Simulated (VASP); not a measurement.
**Band-structure calculation of AlP**

AlP (F-43m, 2 atoms in the cell), computed with DFT, PBE, plane waves, PAW (VASP 6.6.1).

The structure was built on a prototype by a generator. The geometry comes from this level: r2SCAN.

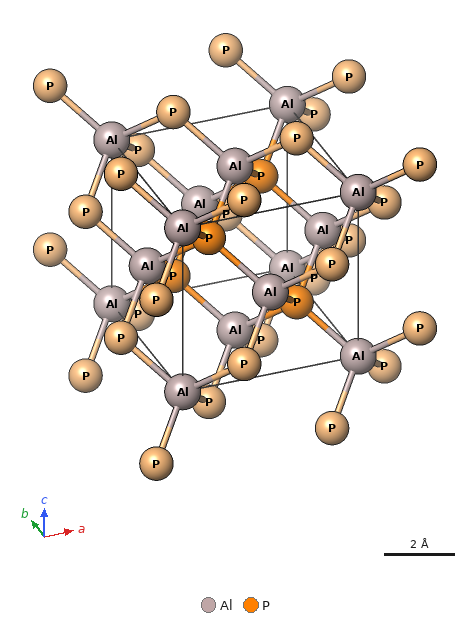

Figure 1. The structure as given in the input (ball-and-stick view of the cell 4 times as large as that of the calculation, set on its symmetry axes, seen at an oblique angle; neighbours outside the cell are drawn fainter). An atom can appear more than once, as a periodic image. Near neighbours in the periodic cell (some may lie outside the picture): Al has 4 P at 2.37 Å; P has 4 Al at 2.37 Å.

Summary

| quantity | value |
| --- | --- |
| outcome | converged |
| space group (tolerance 0.01 Å) | F-43m (216) |
| electrons treated | 8 |
| free energy | −10.3744 eV |
| Fermi energy | 4.910 eV |
| band gap | 1.60 eV |
| pressure | 1.27 GPa |
| largest force (length of the vector) | under 0.001 eV/Å |
| hardware | 1 CPU thread, shared host |
| wall time | 13 s |
| peak memory | 0.17 GiB |

INCAR
```
ENCUT = 520.000000
SIGMA = 0.020000
EDIFF = 1.00e-07
GGA = PE
PREC = Accurate
IBRION = -1
ISIF = 2
ISMEAR = -1
NBANDS = 11
NELM = 120
NSW = 0
LASPH = .TRUE.
LCHARG = .TRUE.
LELF = .TRUE.
LWAVE = .FALSE.
LREAL = .FALSE.
```

KPOINTS
```
KPOINTS created by Atomic Simulation Environment
0
Gamma
8 8 8
0 0 0
```

KPOINTS_OPT
```
special points
6
Reciprocal
0.0000000000 0.0000000000 0.0000000000 1
0.5000000000 0.0000000000 0.5000000000 1
0.5000000000 0.2500000000 0.7500000000 1
0.3750000000 0.3750000000 0.7500000000 1
0.5000000000 0.5000000000 0.5000000000 1
0.6250000000 0.2500000000 0.6250000000 1
```

POSCAR
```
Al P
 1.0000000000000000
     0.0000000000000000    2.7392572088392972    2.7392572088392972
     2.7392572088392972    0.0000000000000000    2.7392572088392972
     2.7392572088392972    2.7392572088392972    0.0000000000000000
 Al  P
   1   1
Cartesian
  0.0000000000000000  0.0000000000000000  0.0000000000000000
  1.3696286044196486  1.3696286044196486  1.3696286044196486
```

Command:
```bash
mpirun -np 1 vasp_std
```

OSZICAR
```
N       E                     dE             d eps       ncg     rms          rms(c)
DAV:   1     0.125018840474E+02    0.12502E+02   -0.30311E+03   638   0.548E+02
DAV:   2    -0.969801640520E+01   -0.22200E+02   -0.21276E+02   824   0.919E+01
DAV:   3    -0.107123981080E+02   -0.10144E+01   -0.10117E+01   811   0.183E+01
DAV:   4    -0.107211465014E+02   -0.87484E-02   -0.87477E-02   777   0.209E+00
DAV:   5    -0.107212986132E+02   -0.15211E-03   -0.15211E-03   814   0.257E-01    0.447E+00
DAV:   6    -0.104157371699E+02    0.30556E+00   -0.61697E-01   710   0.291E+00    0.284E+00
DAV:   7    -0.103738593117E+02    0.41878E-01   -0.21629E-01   771   0.189E+00    0.143E+00
DAV:   8    -0.103743063004E+02   -0.44699E-03   -0.15169E-02   734   0.600E-01    0.237E-01
DAV:   9    -0.103742191748E+02    0.87126E-04   -0.73586E-04   774   0.149E-01    0.959E-02
DAV:  10    -0.103743776549E+02   -0.15848E-03   -0.23065E-04   710   0.798E-02    0.113E-02
DAV:  11    -0.103743831063E+02   -0.54514E-05   -0.24317E-05   790   0.227E-02    0.810E-03
DAV:  12    -0.103743838839E+02   -0.77764E-06   -0.16433E-06   737   0.712E-03    0.161E-03
DAV:  13    -0.103743841250E+02   -0.24102E-06   -0.17601E-07   785   0.238E-03    0.164E-03
DAV:  14    -0.103743840501E+02    0.74844E-07   -0.18430E-08   418   0.665E-04
   1 F= -.10374384E+02 E0= -.10374384E+02  d E =-.358651E-11
       N       E                     dE             ncg
DAV:   1     0.771915824419E+03   -0.14041E+04      132
DAV:   2     0.645129941453E+03   -0.12679E+03      159
DAV:   3     0.639254201501E+03   -0.58757E+01      159
DAV:   4     0.639191760139E+03   -0.62441E-01      175
DAV:   5     0.639190917481E+03   -0.84266E-03      172
DAV:   6     0.639190895713E+03   -0.21767E-04      178
DAV:   7     0.639190895264E+03   -0.44981E-06      191
DAV:   8     0.639190895256E+03   -0.79486E-08      127
```

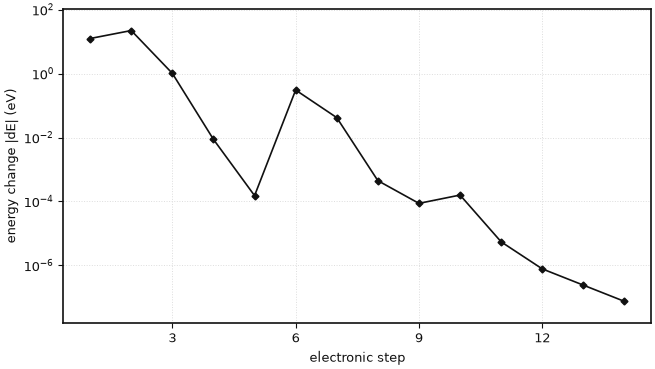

Figure 2. Convergence of the self-consistent field: energy change |dE| against the electronic step. It takes 14 electronic steps. The density is held fixed in the first few steps, and dE rises again when its update begins.

Parts of OUTCAR
```
k-points           NKPTS =     29   k-points in BZ     NKDIM =     29   number of bands    NBANDS=     11

   NELECT =       8.0000    total number of electrons

   dimension x,y,z NGX =    30 NGY =   30 NGZ =   30
   dimension x,y,z NGXF=    60 NGYF=   60 NGZF=   60

  energy-cutoff  :      520.00
  volume of cell :       41.11
      direct lattice vectors                 reciprocal lattice vectors
     0.000000000  2.739257209  2.739257209    -0.182531235  0.182531235  0.182531235
     2.739257209  0.000000000  2.739257209     0.182531235 -0.182531235  0.182531235
     2.739257209  2.739257209  0.000000000     0.182531235  0.182531235 -0.182531235

 k-points in reciprocal lattice and weights: KPOINTS created by Atomic Simulation Env
   0.00000000  0.00000000  0.00000000       0.002
   0.12500000  0.00000000  0.00000000       0.016
   0.25000000  0.00000000  0.00000000       0.016
   0.37500000  0.00000000  0.00000000       0.016
   0.50000000  0.00000000  0.00000000       0.008
   0.12500000  0.12500000  0.00000000       0.012
   0.25000000  0.12500000  0.00000000       0.047
   0.37500000  0.12500000  0.00000000       0.047
   0.50000000  0.12500000  0.00000000       0.047
  -0.37500000  0.12500000  0.00000000       0.047
  -0.25000000  0.12500000  0.00000000       0.047
  -0.12500000  0.12500000  0.00000000       0.023
   0.25000000  0.25000000  0.00000000       0.012
   0.37500000  0.25000000  0.00000000       0.047
   0.50000000  0.25000000  0.00000000       0.047
  -0.37500000  0.25000000  0.00000000       0.047
  -0.25000000  0.25000000  0.00000000       0.023
   0.37500000  0.37500000  0.00000000       0.012
   0.50000000  0.37500000  0.00000000       0.047
  -0.37500000  0.37500000  0.00000000       0.023
   0.50000000  0.50000000  0.00000000       0.006
   0.37500000  0.25000000  0.12500000       0.047
   0.50000000  0.25000000  0.12500000       0.094
  -0.37500000  0.25000000  0.12500000       0.047
   0.50000000  0.37500000  0.12500000       0.047
  -0.37500000  0.37500000  0.12500000       0.094
  -0.25000000  0.37500000  0.12500000       0.047
  -0.37500000  0.50000000  0.12500000       0.023
  -0.25000000  0.50000000  0.25000000       0.012

 E-fermi :   4.9099

 k-point     1 :       0.0000    0.0000    0.0000
  band No.  band energies     occupation
      1      -6.9595      2.00000
      2       4.4879      2.00000
      3       4.4879      2.00000
      4       4.4879      2.00000
      5       7.7070      0.00000
      6       9.0352      0.00000
      7       9.0352      0.00000
      8       9.0352      0.00000
      9      13.3111      0.00000
     10      13.3111      0.00000
     11      14.7082      0.00000

 k-point     2 :       0.1250    0.0000    0.0000
  band No.  band energies     occupation
      1      -6.7891      2.00000
      2       3.2683      2.00000
      3       4.3411      2.00000
      4       4.3411      2.00000
      5       8.1420      0.00000
      6       9.3160      0.00000
      7       9.3160      0.00000
      8       9.5394      0.00000
      9      12.8267      0.00000
     10      12.8267      0.00000
     11      15.3500      0.00000

 k-point     3 :       0.2500    0.0000    0.0000
  band No.  band energies     occupation
      1      -6.3101      2.00000
      2       1.3330      2.00000
      3       4.0492      2.00000
      4       4.0492      2.00000
      5       7.7753      0.00000
      6       9.6235      0.00000
      7       9.6235      0.00000
      8      11.3594      0.00000
      9      12.8024      0.00000
     10      12.8024      0.00000
     11      14.8243      0.00000

 k-point     4 :       0.3750    0.0000    0.0000
  band No.  band energies     occupation
      1      -5.6679      2.00000
      2      -0.2921      2.00000
      3       3.8154      2.00000
      4       3.8154      2.00000
      5       7.4007      0.00000
      6       9.4439      0.00000
      7       9.4439      0.00000
      8      12.6165      0.00000
      9      14.1792      0.00000
     10      14.1792      0.00000
     11      15.0646      0.00000

 k-point     5 :       0.5000    0.0000    0.0000
  band No.  band energies     occupation
      1      -5.3055      2.00000
      2      -0.9944      2.00000
      3       3.7305      2.00000
      4       3.7305      2.00000
      5       7.2652      0.00000
      6       9.3047      0.00000
      7       9.3047      0.00000
      8      12.7348      0.00000
      9      15.9871      0.00000
     10      15.9871      0.00000
     11      16.2462      0.00000

 [... the levels of 23 k-points are left out ...]

 k-point    29 :      -0.2500    0.5000    0.2500
  band No.  band energies     occupation
      1      -4.6048      2.00000
      2      -0.4048      2.00000
      3       1.3552      2.00000
      4       1.7086      2.00000
      5       8.8119      0.00000
      6      10.3792      0.00000
      7      10.6293      0.00000
      8      10.8369      0.00000
      9      15.6948      0.00000
     10      16.3886      0.00000
     11      17.7274      0.00000

  Total        0.3250753      0.3250753      0.3250753     -0.0000000     -0.0000000     -0.0000000
  in kB       12.6696954     12.6696954     12.6696954     -0.0000000     -0.0000000     -0.0000000
  external PRESSURE =      12.6696954 kB  Pullay stress =       0.0000000 kB

 POSITION                                       TOTAL-FORCE (eV/Angst)
 -----------------------------------------------------------------------------------
      0.00000      0.00000      0.00000         0.000000     -0.000000     -0.000000
      1.36963      1.36963      1.36963        -0.000000      0.000000      0.000000
 -----------------------------------------------------------------------------------
    total drift:                               -0.000000     -0.000000     -0.000000

  FREE ENERGIE OF THE ION-ELECTRON SYSTEM (eV)
  ---------------------------------------------------
  free  energy   TOTEN  =       -10.3743840501 eV

  energy  without entropy=      -10.3743840501  energy(sigma->0) =      -10.37438405
```

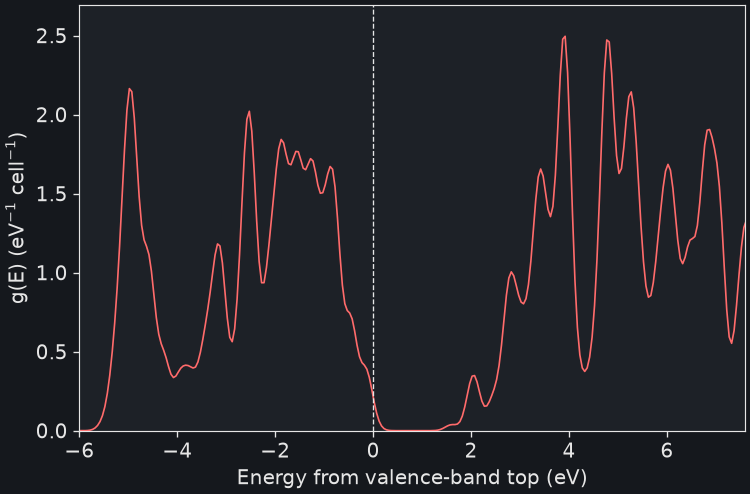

Figure 3. Density of states (the curve is built from the levels of the k mesh with Gaussians 0.3 eV wide, which also blur the band edges), with energies from the valence-band top. There is a gap of 1.60 eV on the k-point mesh. Small ripples come from the finite k-point mesh.

Hardware: one MPI rank of Intel Xeon Platinum 8488C. The machine was shared with other jobs.
